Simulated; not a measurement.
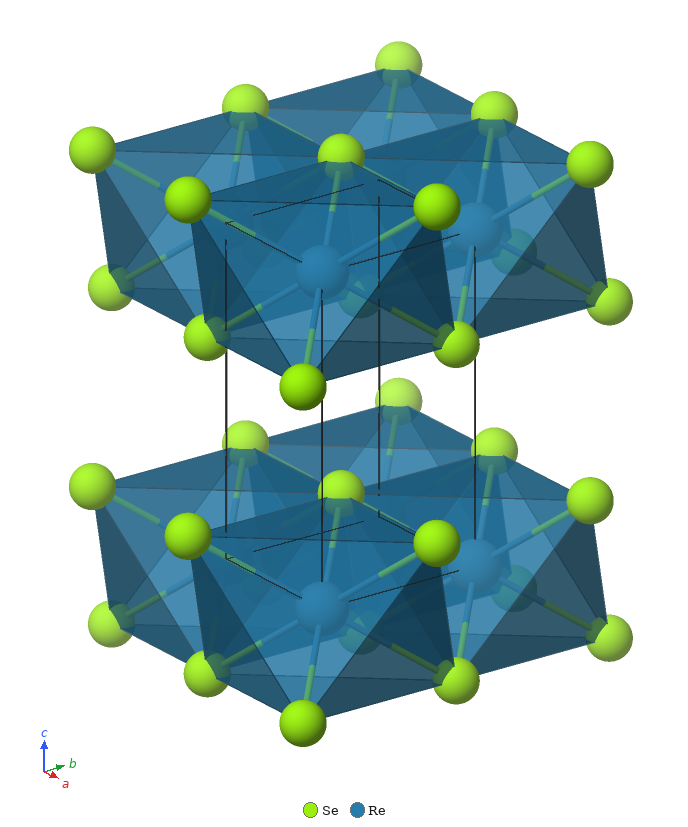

The crystal in a polyhedral representation, seen slightly off an axis. The parallelepiped is the conventional unit cell. Some atoms of the next cells are drawn as well. Cell: a = 3.66 Å, b = 3.66 Å, c = 5.02 Å, α = 90.00°, β = 90.00°, γ = 120.00°.

Provenance: a generated cell, made by putting these elements into a known structure type (the compound may or may not exist in this form); not relaxed. The program was used for an electronic-structure calculation on it.

In words:

Chemical formula ReSe$_{2}$. Space group: P-3m1 (No. 164). Lattice: primitive hexagonal. The prototype is cadmium iodide (CdI₂, 1T) type. The cell holds 3 atoms (1 Re, 2 Se), Z = 1. The polyhedra are ReSe6 octahedra; they share edges. The neighbours of Se are three Re in a trigonal pyramidal arrangement at about 2.5 Å. Re is linked to six Se in a distorted octahedral arrangement at about 2.5 Å.

All computed values are from DFT, PAW plane waves, r2SCAN. Settings: wavefunction cutoff 500 eV, k-points about 0.37 Å⁻¹ apart, Fermi-Dirac smearing of 0.1 eV, collinear spins.

Which atoms carry magnetic moments in this run, and how do they order?

The state reached is ferromagnetic. Sizes: Re 1.3 μB; net moment 3.6 μB in the run's cell of 6 atoms.

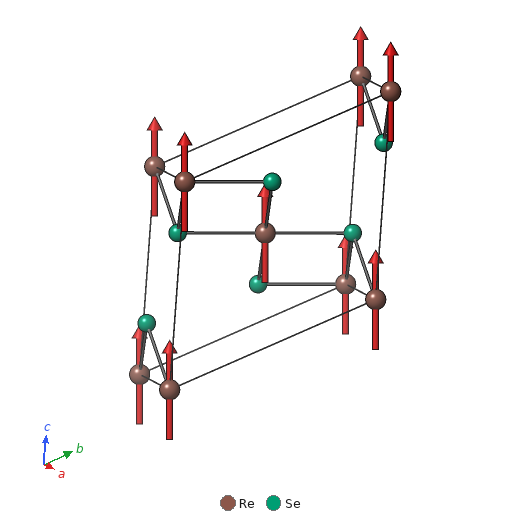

Site moments above 0.25 μB as arrows, small induced ones on non-metal atoms left out (red along the largest or up, blue against, purple across). The run's cell of 6 atoms is drawn in a reduced setting, so axes and origin can differ from the first picture.

What is the electronic character?

No gap: in this calculation bands cross the Fermi level.

Predict the Bader charges.

Re +0.93 e; Se -0.47 e.

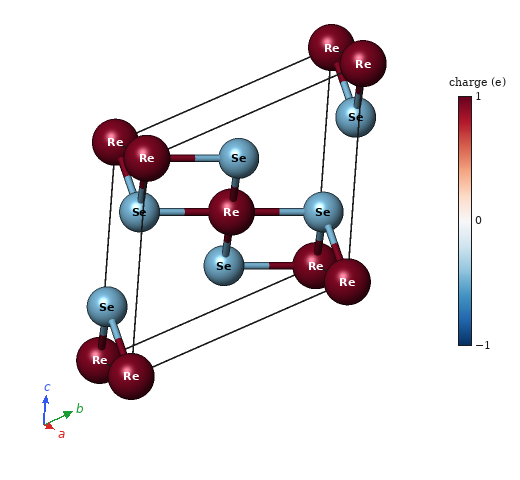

The atoms coloured by those charges. The run's cell of 6 atoms is drawn in a reduced setting, so axes and origin can differ from the first picture.

Is this an equilibrium geometry for the method given?

No. The largest force is 2.09 eV/Å, on Se. The pressure is 15.4 GPa, so the cell would expand. The stress isn't hydrostatic: its largest component is 21.1 GPa in size.

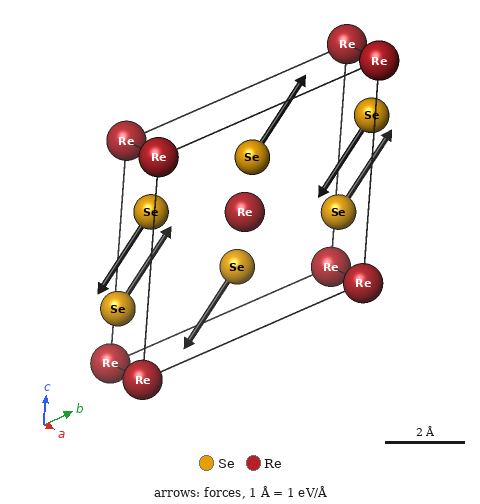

The forces as arrows. The run's cell of 6 atoms is drawn in a reduced setting, so axes and origin can differ from the first picture.

Run time: the run behind this (6 atoms in its input) needed 3.8 min (wall time) on one thread (processor not recorded). The program was a development build.
